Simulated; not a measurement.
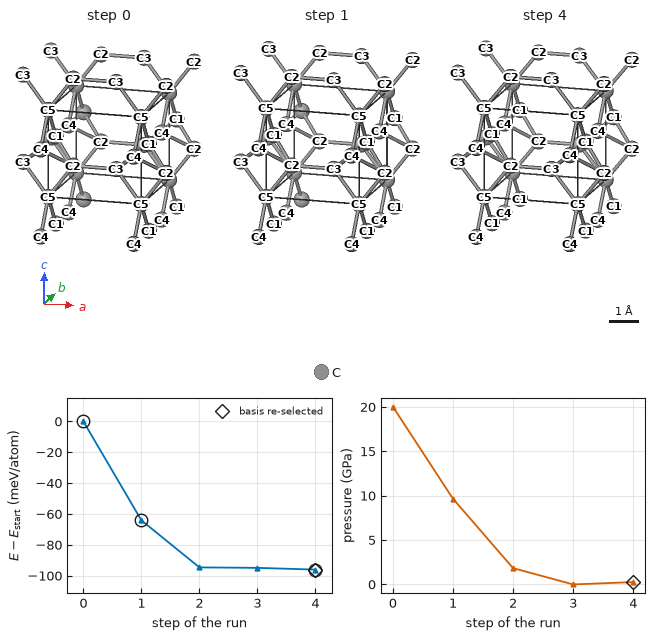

Frames of a relaxation of solid C (a generated structure, set up in P-4m2) (coarse preliminary run), marked on the history of the run. Style: ball-and-stick. Shown: the cell of the calculation, slightly off an axis.

Level of theory: DFT PBE, scalar-relativistic, plane waves, PAW. Settings: plane-wave cutoff 420 eV; k-point mesh 6 × 6 × 6; occupations gaussian; smearing width 0.1 eV; no spin polarisation; cell and atoms relaxed; force threshold 0.04 eV/Å; at most 70 steps.

> Describe the path.

The largest moves relative to the cell, 0.047 Å, are those of C1, C2, C3 and C4. C1 goes along [0 3 2]. The volume changes by +3.2 %, with a = b 3.405 → 3.421 Å (+0.5 %), c 3.162 → 3.231 Å (+2.2 %). Among the contacts that change: C1–C2 1.502 → 1.590 Å, C1–C4 1.569 → 1.495 Å, C1–C5 1.514 → 1.543 Å. Among the angles between lasting bonds that change: C1–C5–C4 74.7° → 77.3°. The space group stays P-4m2 (No. 115). The energy falls by 96.0 meV per atom in 3 accepted moves (4 points after the start). The largest force component goes from 4.1 to 0.031 eV/Å. Pressure: 20.05 GPa at the start and 0.26 GPa at the end. At 1 point the geometry stayed and the basis and grid were re-selected for the new cell (energy shift of 1.1 meV per atom at most each time). Energy changes below include the shifts from bases selected anew. From step 0 to 1: C atoms move most (0.02 Å), volume +1.5 %, energy −64.1 meV per atom. From step 1 to 4: C atoms move most (0.03 Å), volume +1.6 %, energy −31.9 meV per atom.

The PBE cell relaxation behind this (5 atoms in its input) took 14 s of wall time on one thread of Arm Neoverse V1, with a peak memory of 0.3 GiB. Command: `dft run input.yaml --threads 1 --pin off --max-ram 2560MiB --backend cpu --events-out ev --progress --plain --runs-dir out`. The host was shared, so the time is rough. The program was a development build.
